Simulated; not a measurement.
Si₄₈C₄₇ (charge −3): geometry relaxation (part 1 of 3)

The run: geometry relaxation of Si₄₈C₄₇ (defect cell, 95 atoms in the cell, total charge −3). Method and program: DFT, PBEsol, PAW, plane waves.

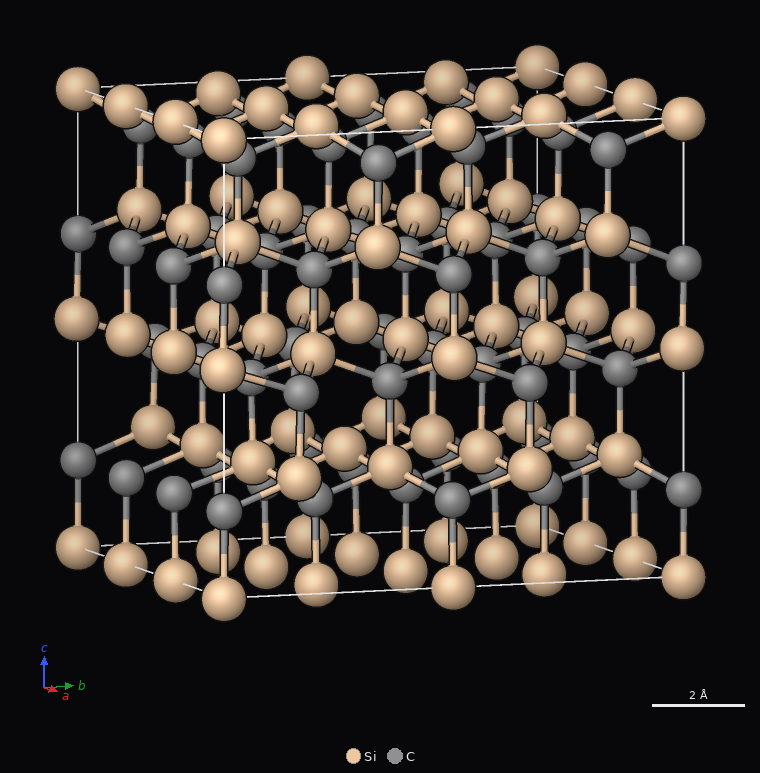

The starting structure (ball-and-stick view of the cell of the calculation, seen slightly off an axis).

### Results in brief

- outcome: converged
- electrons treated: 383
- free energy: −41412.8646 eV
- Fermi energy: 11.663 eV
- net moment of the cell: 1.00 μB
- largest force (length of the vector) at the end: 0.028 eV/Å
- hardware: 1 × NVIDIA GB300 Max-Q, 32 threads of Arm Neoverse-V2, 180 GiB of memory available, shared host
- wall time: 12 s (CPU time 36 s)
- peak memory: 2 GiB

### Notes

The k-point mesh may be coarse for a cell of this size, so the results may not be converged.

### Input file
```yaml
crystal:
  lattice:
    - [9.234204, 0.000000, 0.000000]
    - [0.000000, 10.662740, 0.000000]
    - [0.000000, 0.000000, 10.075947]
  atoms:
    - { symbol: Si, position: [0.000523, 0.996842, 0.497080] }
    - { symbol: Si, position: [0.332745, 0.002162, 0.499051] }
    - { symbol: Si, position: [0.167270, 0.249876, 0.498430] }
    - { symbol: Si, position: [0.003281, 0.500244, 0.499995] }
    - { symbol: Si, position: [0.661811, 0.998332, 0.498097] }
    - { symbol: Si, position: [0.501990, 0.245700, 0.505570], spin: 0.25 }
    - { symbol: Si, position: [0.331335, 0.500541, 0.502863], spin: 0.25 }
    - { symbol: Si, position: [0.165801, 0.749981, 0.497436] }
    - { symbol: Si, position: [0.831746, 0.248030, 0.501335] }
    - { symbol: Si, position: [0.663681, 0.502183, 0.502896], spin: 0.25 }
    - { symbol: Si, position: [0.497939, 0.751860, 0.501382] }
    - { symbol: Si, position: [0.832280, 0.749068, 0.501601] }
    - { symbol: Si, position: [0.997584, 0.164105, 0.252830] }
    - { symbol: Si, position: [0.333608, 0.165562, 0.250709] }
    - { symbol: Si, position: [0.167619, 0.413938, 0.251189] }
    - { symbol: Si, position: [0.999200, 0.665861, 0.249621] }
    - { symbol: Si, position: [0.668858, 0.168863, 0.250976] }
    - { symbol: Si, position: [0.504025, 0.420038, 0.250374], spin: 0.25 }
    - { symbol: Si, position: [0.333865, 0.665291, 0.246233] }
    - { symbol: Si, position: [0.165014, 0.919320, 0.248141] }
    - { symbol: Si, position: [0.832818, 0.414696, 0.247376] }
    - { symbol: Si, position: [0.666522, 0.664927, 0.251111] }
    - { symbol: Si, position: [0.497860, 0.918127, 0.248616] }
    - { symbol: Si, position: [0.833404, 0.914350, 0.250207] }
    - { symbol: Si, position: [0.161489, 0.082381, 0.749043] }
    - { symbol: Si, position: [0.997986, 0.335034, 0.748666] }
    - { symbol: Si, position: [0.497083, 0.080917, 0.750455] }
    - { symbol: Si, position: [0.333799, 0.334356, 0.752390] }
    - { symbol: Si, position: [0.165400, 0.580722, 0.749747] }
    - { symbol: Si, position: [0.000218, 0.834712, 0.751798] }
    - { symbol: Si, position: [0.829705, 0.084377, 0.752809] }
    - { symbol: Si, position: [0.661834, 0.334631, 0.749541] }
    - { symbol: Si, position: [0.498654, 0.582870, 0.751958] }
    - { symbol: Si, position: [0.335652, 0.833491, 0.751116] }
    - { symbol: Si, position: [0.835461, 0.584696, 0.752866] }
    - { symbol: Si, position: [0.665545, 0.832953, 0.749935] }
    - { symbol: Si, position: [0.997052, 0.000859, 0.997511] }
    - { symbol: Si, position: [0.338685, 0.996590, 0.998767] }
    - { symbol: Si, position: [0.169693, 0.251165, 0.995737] }
    - { symbol: Si, position: [0.995362, 0.500384, 0.998370] }
    - { symbol: Si, position: [0.670544, 0.999394, 0.001585] }
    - { symbol: Si, position: [0.499403, 0.251294, 0.999714] }
    - { symbol: Si, position: [0.333162, 0.501393, 0.996774] }
    - { symbol: Si, position: [0.165974, 0.748221, 0.995884] }
    - { symbol: Si, position: [0.833287, 0.254111, 0.998294] }
    - { symbol: Si, position: [0.667579, 0.500982, 0.998031] }
    - { symbol: Si, position: [0.502105, 0.751713, 0.996561] }
    - { symbol: Si, position: [0.832950, 0.750170, 0.997220] }
    - { symbol: C, position: [0.000491, 0.000525, 0.188722] }
    - { symbol: C, position: [0.333880, 0.999513, 0.187592] }
    - { symbol: C, position: [0.165214, 0.251311, 0.187023] }
    - { symbol: C, position: [0.994369, 0.498941, 0.189594] }
    - { symbol: C, position: [0.665430, 0.997982, 0.190869] }
    - { symbol: C, position: [0.499693, 0.246504, 0.185853] }
    - { symbol: C, position: [0.329719, 0.498542, 0.187411] }
    - { symbol: C, position: [0.171679, 0.750486, 0.188460] }
    - { symbol: C, position: [0.835191, 0.250472, 0.186826] }
    - { symbol: C, position: [0.669790, 0.500977, 0.186878] }
    - { symbol: C, position: [0.498228, 0.747433, 0.187938] }
    - { symbol: C, position: [0.833637, 0.750734, 0.187728] }
    - { symbol: C, position: [0.999891, 0.001232, 0.682358] }
    - { symbol: C, position: [0.335433, 0.999710, 0.690471] }
    - { symbol: C, position: [0.162628, 0.250106, 0.689433] }
    - { symbol: C, position: [0.004221, 0.498712, 0.682829] }
    - { symbol: C, position: [0.665820, 0.996489, 0.686771] }
    - { symbol: C, position: [0.501726, 0.248257, 0.688932] }
    - { symbol: C, position: [0.330316, 0.498575, 0.688980] }
    - { symbol: C, position: [0.163933, 0.750725, 0.683728] }
    - { symbol: C, position: [0.833554, 0.249449, 0.685608] }
    - { symbol: C, position: [0.667427, 0.500395, 0.689239] }
    - { symbol: C, position: [0.499027, 0.748606, 0.688726] }
    - { symbol: C, position: [0.831269, 0.747143, 0.687843] }
    - { symbol: C, position: [0.999834, 0.167993, 0.439639] }
    - { symbol: C, position: [0.331898, 0.165646, 0.434783] }
    - { symbol: C, position: [0.168335, 0.419042, 0.439046] }
    - { symbol: C, position: [0.998459, 0.666125, 0.437419] }
    - { symbol: C, position: [0.667294, 0.164396, 0.435694] }
    - { symbol: C, position: [0.337843, 0.665433, 0.437837] }
    - { symbol: C, position: [0.162248, 0.920450, 0.436399] }
    - { symbol: C, position: [0.834760, 0.413433, 0.434949] }
    - { symbol: C, position: [0.666342, 0.669384, 0.441278] }
    - { symbol: C, position: [0.499553, 0.918823, 0.437654] }
    - { symbol: C, position: [0.834238, 0.914420, 0.438560] }
    - { symbol: C, position: [0.167486, 0.083393, 0.933808] }
    - { symbol: C, position: [0.001483, 0.335730, 0.933075] }
    - { symbol: C, position: [0.498803, 0.085125, 0.938980] }
    - { symbol: C, position: [0.330787, 0.333859, 0.935517] }
    - { symbol: C, position: [0.168296, 0.585448, 0.938839] }
    - { symbol: C, position: [0.999318, 0.836625, 0.937650] }
    - { symbol: C, position: [0.832223, 0.083556, 0.936802] }
    - { symbol: C, position: [0.666496, 0.334538, 0.937614] }
    - { symbol: C, position: [0.498986, 0.583101, 0.940376] }
    - { symbol: C, position: [0.334948, 0.832401, 0.932799] }
    - { symbol: C, position: [0.828784, 0.584480, 0.938824] }
    - { symbol: C, position: [0.665183, 0.834723, 0.939689] }
  symmetry: { detect: false }
kpoints:
  mp_grid: { grid: [1, 1, 1], shift: [0.25, 0.25, 0.25] }
hamiltonian:
  xc: pbesol
total_charge: -3
magnetization:
  spin_polarized: true
scf:
  occupations: { method: fermi_dirac, width: 0.01 }
relax:
  f_tol: 0.03
  max_steps: 80
  escape_saddle: false
  adjacent_minimum: "off"
output:
  forces: true
  eigenvalues: true
  populations: true
  charged_corrections: { epsilon: 9.7 }
```

Launched with:
```bash
dft run in.yaml --threads 32 --pin off --max-ram 171000MiB --runs-dir r --events-out ev --progress --plain --backend cuda --devices 0,
```

### Output
```
Pseudopotentials: kind: paw
Functional definition: PBEsol
  exchange = pbesol_x
  correlation = pbesol_c
Crystal: 95 atoms, lattice volume = 992.097 Å³
Basis set: ecut = 420 eV, 19405 PW (Γ), exchange–correlation on 128×144×144 points (8 copies of the dense FFT grid, shifted against one another)
Bands: 287, of which v1, the nominal top of the filled ones, is band 192 counted from 1 (191 counted from 0)
Symmetry: 1 space group operations
k-points: 1
Non-local potential: Si, projectors of the file, l = 0: 2, l = 1: 2, l = 2: 2
Non-local potential: C, projectors of the file, l = 0: 2, l = 1: 2, l = 2: 1
PAW form: soft (Blöchl's): semilocal exchange-correlation on the pseudo side does not see the compensation charge
PAW frozen core: Si, regenerated for the run's functional, and the local potential with it (the file was generated under x = pbe(κ = 0.804, μ = 0.2195149727645171), c = pbe(β = 0.06672455060314922))
PAW frozen core: C, regenerated for the run's functional, and the local potential with it (the file was generated under x = pbe(κ = 0.804, μ = 0.2195149727645171), c = pbe(β = 0.06672455060314922))
PAW one-centre angular grid: Si, 110 points (default); XC on 64 Gauss nodes
PAW one-centre angular grid: C, 110 points (default); XC on 64 Gauss nodes
Initial density: superposition of atomic densities (chi_scale 0.1, normalization cell)
Starting moments: Σ|m| = 1 μB on 4 of 95 sites
Initial wavefunctions: pseudopotential atomic-orbital guess
Functional: x = pbesol(κ = 0.804, μ = 0.12345679012345678), c = pbesol(β = 0.046)
SCF iter   1: F=—  HF=-41484.854878 eV  |F-HF|=—  |Δ(HF+E_count)|=         —  Δρ=7.08e-2 (↑7.08e-2 ↓7.07e-2)  dr2=2.44e2  dr2_m=2.98e-2  M=0.998 μB ∫|m|=1.069 μB  β_m=0.30  ethr=3.10e-3  ⟨swp⟩=6.0  Hψ=2616  notcnv=0  defer=57
preconditioner: auto → Resta (q_TF=auto, 2.328 Å⁻¹)  ε∞=4.3  [insulator: Δε(μ)=0.119 eV  Ē_g=12.674 eV  σ=0.010 eV  W_gap=0.99  n_scr=218 (ndim 8)  ℏωp=23.1 eV  f_vac=0.000  D(μ)=0.63/eV (n_scr^D=0)  ε∞_Penn≈4.3]
spin=Collinear: Resta preconditioning applied to the charge; magnetization (m = ρ↑ − ρ↓) channel mixes plain (no charge-response kernel on spin).
SCF iter   2: F=—  HF=-41432.665066 eV  |F-HF|=—  |Δ(HF+E_count)|=    5.22e1  Δρ=3.95e-2 (↑3.95e-2 ↓3.94e-2)  dr2=7.38e1  dr2_m=1.30e-2  M=1.001 μB ∫|m|=1.109 μB  β_m=0.30  ethr=3.10e-3  ⟨swp⟩=3.0  Hψ=1048  notcnv=0  defer=182
SCF iter   3: F=—  HF=-41411.289357 eV  |F-HF|=—  |Δ(HF+E_count)|=    2.14e1  Δρ=1.38e-2 (↑1.35e-2 ↓1.38e-2)  dr2=6.30e0  dr2_m=1.41e-2  M=1.159 μB ∫|m|=1.281 μB  β_m=0.30  ethr=3.10e-3  ⟨swp⟩=3.5  Hψ=792  notcnv=0  defer=182
SCF iter   4: F=—  HF=-41410.730187 eV  |F-HF|=—  |Δ(HF+E_count)|=   5.59e-1  Δρ=9.77e-3 (↑9.77e-3 ↓9.76e-3)  dr2=3.30e0  dr2_m=1.03e-2  M=1.000 μB ∫|m|=1.120 μB  β_m=0.30  ethr=1.65e-3  ⟨swp⟩=3.0  Hψ=674  notcnv=0  defer=179
SCF iter   5: F=—  HF=-41410.420805 eV  |F-HF|=—  |Δ(HF+E_count)|=   3.09e-1  Δρ=3.60e-3 (↑3.60e-3 ↓3.24e-3)  dr2=2.28e0  dr2_m=8.12e-3  M=1.000 μB ∫|m|=1.121 μB  β_m=0.30  ethr=8.61e-4  ⟨swp⟩=2.5  Hψ=412  notcnv=0  defer=179
SCF iter   6: F=—  HF=-41410.275932 eV  |F-HF|=—  |Δ(HF+E_count)|=   1.45e-1  Δρ=2.21e-3 (↑2.21e-3 ↓1.76e-3)  dr2=1.02e0  dr2_m=4.30e-3  M=1.000 μB ∫|m|=1.150 μB  β_m=0.30  ethr=5.96e-4  ⟨swp⟩=1.0  Hψ=662  notcnv=0  defer=179
SCF iter   7: F=—  HF=-41410.207389 eV  |F-HF|=—  |Δ(HF+E_count)|=   6.85e-2  Δρ=1.63e-3 (↑1.63e-3 ↓1.25e-3)  dr2=4.90e-1  dr2_m=2.30e-3  M=1.016 μB ∫|m|=1.177 μB  β_m=0.30  ethr=2.66e-4  ⟨swp⟩=2.0  Hψ=402  notcnv=0  defer=179
SCF iter   8: F=—  HF=-41410.198897 eV  |F-HF|=—  |Δ(HF+E_count)|=   8.49e-3  Δρ=2.57e-3 (↑7.20e-4 ↓2.57e-3)  dr2=5.04e-1  dr2_m=1.66e-2  M=1.714 μB ∫|m|=1.832 μB  β_m=0.30  ethr=1.28e-4  ⟨swp⟩=5.5  Hψ=633  notcnv=0  defer=179
SCF iter   9: F=—  HF=-41410.194996 eV  |F-HF|=—  |Δ(HF+E_count)|=   3.90e-3  Δρ=2.02e-3 (↑6.38e-4 ↓2.02e-3)  dr2=2.71e-1  dr2_m=1.12e-2  M=1.830 μB ∫|m|=1.899 μB  β_m=0.30  ethr=1.28e-4  ⟨swp⟩=1.5  Hψ=529  notcnv=0  defer=179
SCF iter  10: F=—  HF=-41410.284635 eV  |F-HF|=—  |Δ(HF+E_count)|=   8.96e-2  Δρ=2.42e-3 (↑1.40e-3 ↓2.42e-3)  dr2=9.21e-1  dr2_m=3.41e-3  M=1.002 μB ∫|m|=1.227 μB  β_m=0.30  ethr=7.09e-5  ⟨swp⟩=5.0  Hψ=634  notcnv=0  defer=179
SCF iter  11: F=—  HF=-41410.184841 eV  |F-HF|=—  |Δ(HF+E_count)|=   9.98e-2  Δρ=5.17e-4 (↑5.17e-4 ↓3.58e-4)  dr2=4.92e-3  dr2_m=1.55e-3  M=1.462 μB ∫|m|=1.530 μB  β_m=0.30  ethr=7.09e-5  ⟨swp⟩=4.0  Hψ=699  notcnv=0  defer=176
SCF iter  12: F=—  HF=-41410.188722 eV  |F-HF|=—  |Δ(HF+E_count)|=   3.88e-3  Δρ=8.68e-4 (↑4.50e-4 ↓8.68e-4)  dr2=2.16e-2  dr2_m=3.66e-3  M=1.698 μB ∫|m|=1.741 μB  β_m=0.30  ethr=1.28e-6  ⟨swp⟩=2.0  Hψ=621  notcnv=0  defer=176
SCF iter  13: F=—  HF=-41410.191090 eV  |F-HF|=—  |Δ(HF+E_count)|=   2.37e-3  Δρ=5.92e-4 (↑3.90e-4 ↓5.92e-4)  dr2=4.90e-3  dr2_m=2.11e-3  M=1.731 μB ∫|m|=1.769 μB  β_m=1.00  ethr=1.28e-6  ⟨swp⟩=3.0  Hψ=632  notcnv=0  defer=176
SCF iter  14: F=—  HF=-41410.199984 eV  |F-HF|=—  |Δ(HF+E_count)|=   8.89e-3  Δρ=8.66e-4 (↑4.45e-4 ↓8.66e-4)  dr2=5.21e-2  dr2_m=2.49e-3  M=2.186 μB ∫|m|=2.213 μB  β_m=1.00  ethr=1.28e-6  ⟨swp⟩=3.0  Hψ=785  notcnv=0  defer=176
SCF iter  15: F=—  HF=-41410.209448 eV  |F-HF|=—  |Δ(HF+E_count)|=   9.46e-3  Δρ=7.01e-4 (↑6.51e-4 ↓7.01e-4)  dr2=6.91e-2  dr2_m=1.72e-3  M=2.647 μB ∫|m|=2.677 μB  β_m=0.30  ethr=1.28e-6  ⟨swp⟩=3.0  Hψ=749  notcnv=0  defer=176
Mixer restart at iter 15: flushing history
spin-set hold released at iteration 15 (site moments' squared step at or under half its running peak, from the soft ceiling on): the magnetisation degrees of freedom join the quasi-Newton model from the next iteration; the mixer history was flushed
SCF iter  16: F=—  HF=-41410.204545 eV  |F-HF|=—  |Δ(HF+E_count)|=   4.90e-3  Δρ=4.74e-4 (↑4.74e-4 ↓3.53e-4)  dr2=4.44e-3  dr2_m=1.09e-3  M=2.641 μB ∫|m|=2.679 μB  β_m=0.36  ethr=1.28e-6  ⟨swp⟩=4.0  Hψ=715  notcnv=0  defer=176
SCF iter  17: F=—  HF=-41410.206355 eV  |F-HF|=—  |Δ(HF+E_count)|=   1.81e-3  Δρ=3.49e-4 (↑3.49e-4 ↓2.74e-4)  dr2=1.18e-3  dr2_m=7.22e-4  M=2.705 μB ∫|m|=2.749 μB  β_m=0.66  ethr=1.16e-6  ⟨swp⟩=2.0  Hψ=589  notcnv=0  defer=176
SCF iter  18: F=—  HF=-41410.209594 eV  |F-HF|=—  |Δ(HF+E_count)|=   3.24e-3  Δρ=1.43e-4 (↑1.23e-4 ↓1.43e-4)  dr2=1.81e-3  dr2_m=1.01e-4  M=2.842 μB ∫|m|=2.908 μB  β_m=0.64  ethr=3.09e-7  ⟨swp⟩=3.0  Hψ=811  notcnv=0  defer=176
SCF iter  19: F=—  HF=-41410.209598 eV  |F-HF|=—  |Δ(HF+E_count)|=   3.59e-6  Δρ=8.14e-5 (↑4.04e-5 ↓8.14e-5)  dr2=2.89e-4  dr2_m=2.78e-5  M=2.845 μB ∫|m|=2.923 μB  β_m=0.73  ethr=3.09e-7  ⟨swp⟩=2.0  Hψ=684  notcnv=0  defer=176
SCF iter  20: F=—  HF=-41410.209621 eV  |F-HF|=—  |Δ(HF+E_count)|=   2.30e-5  Δρ=2.92e-5 (↑1.99e-5 ↓2.92e-5)  dr2=1.10e-5  dr2_m=4.87e-6  M=2.835 μB ∫|m|=2.915 μB  β_m=0.87  ethr=5.87e-9  ⟨swp⟩=15.0  Hψ=3793  notcnv=0
relax step   1: F+E_penalty+E_count = -41410.20963462 eV  Δ(F+E_penalty+E_count) = +0.000e0 eV  max|allowed force component| = 1.628e0 eV/Å  Δτ_max = 0.0000 Å  (22 SCF iters, dr2 threshold 2.25e-5 eV, accepted)
Initial density: handed on by an earlier stage of this run
Starting moments: Σ|m| = 1 μB on 4 of 95 sites; this step starts from the density that it was given
Initial wavefunctions: those handed on with the density
preconditioner: auto → Resta (q_TF=auto, 2.328 Å⁻¹)  ε∞=4.8  [insulator: Δε(μ)=0.071 eV  Ē_g=11.764 eV  σ=0.010 eV  W_gap=0.94  n_scr=218 (ndim 8)  ℏωp=23.1 eV  f_vac=0.000  D(μ)=5.44/eV (n_scr^D=18)  ε∞_Penn≈4.8]
spin=Collinear: Resta preconditioning applied to the charge; magnetization (m = ρ↑ − ρ↓) channel mixes plain (no charge-response kernel on spin).
relax step   2: F+E_penalty+E_count = -41411.79057290 eV  Δ(F+E_penalty+E_count) = -1.581e0 eV  max|allowed force component| = 1.594e0 eV/Å  Δτ_max = 0.1486 Å  (10 SCF iters, dr2 threshold 1.00e-4 eV, accepted)
preconditioner: auto → Resta (q_TF=auto, 2.328 Å⁻¹)  ε∞=4.9  [insulator: Δε(μ)=0.369 eV  Ē_g=11.744 eV  σ=0.010 eV  W_gap=1.00  n_scr=218 (ndim 8)  ℏωp=23.1 eV  f_vac=0.000  D(μ)=0.00/eV (n_scr^D=0)  ε∞_Penn≈4.9]
spin=Collinear: Resta preconditioning applied to the charge; magnetization (m = ρ↑ − ρ↓) channel mixes plain (no charge-response kernel on spin).
relax step   3: F+E_penalty+E_count = -41412.71888952 eV  Δ(F+E_penalty+E_count) = -9.283e-1 eV  max|allowed force component| = 4.239e-1 eV/Å  Δτ_max = 0.1950 Å  (6 SCF iters, dr2 threshold 1.00e-4 eV, accepted)
preconditioner: auto → Resta (q_TF=auto, 2.328 Å⁻¹)  ε∞=4.9  [insulator: Δε(μ)=0.383 eV  Ē_g=11.757 eV  σ=0.010 eV  W_gap=1.00  n_scr=218 (ndim 8)  ℏωp=23.1 eV  f_vac=0.000  D(μ)=0.00/eV (n_scr^D=0)  ε∞_Penn≈4.9]
spin=Collinear: Resta preconditioning applied to the charge; magnetization (m = ρ↑ − ρ↓) channel mixes plain (no charge-response kernel on spin).
```
